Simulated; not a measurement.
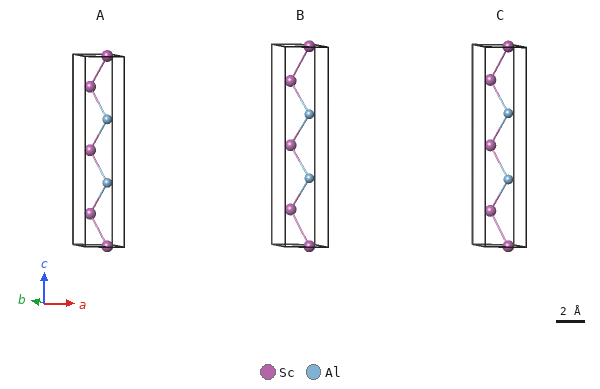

3 geometries from one relaxation of solid Sc2Al (a generated structure, set up in P-6m2) (coarse preliminary run), in shuffled order. A ball-and-stick model of the cell of the calculation, seen from a free direction.

Computed with DFT PBE, scalar-relativistic, plane waves, PAW. Set-up: plane-wave cutoff 420 eV; k-point mesh 6 × 6 × 2; occupations gaussian; smearing width 0.1 eV; no spin polarisation; cell and atoms relaxed; force threshold 0.04 eV/Å; at most 70 steps.

### Order the frames from highest to lowest energy.

A, C, B. They are steps 0, 1, 4, at +1.619 eV per cell of the calculation, +0.293 eV per cell of the calculation relative to the last. After 3 accepted moves (4 points after the start) the energy has fallen by 1.619 eV per cell of the calculation. Largest force component: 0.86 eV/Å at the start, 0.0025 eV/Å at the end. The pressure goes from 19.81 to 0.16 GPa. At 1 point the geometry stayed and the basis and grid were re-selected for the new cell (energy shift of 11.6 meV per cell of the calculation at most each time). The largest moves relative to the cell, 0.18 Å, are those of Sc atoms. By element the largest moves are Sc 0.18 Å, Al 0.10 Å. The drawn cell changes as follows: a = b 2.946 → 3.230 Å (+9.7 %), c 13.981 → 14.692 Å (+5.1 %); the volume changes by +26.4 %. Among the contacts that change: Sc–Sc 2.885 → 3.223 Å, Al–Al 2.946 → 3.230 Å, Sc–Sc 2.946 → 3.230 Å, Al–Sc 2.885 → 3.016 Å. Bond angles that change, for instance: Sc–Al–Sc 107.8° → 103.3°, Sc–Al–Sc 61.4° → 64.8°. The space group stays P-6m2 (No. 187).

Run time: the PBE cell relaxation behind this (6 atoms in its input) took 6.6 s of wall time on one thread of AMD EPYC 9R45 (Zen 5), with a peak memory of 0.43 GiB. The command was `dft run input.yaml --threads 1 --pin off --max-ram 2560MiB --backend cpu --events-out ev --progress --plain --runs-dir out`. The host was shared with other jobs. The program was a development build.
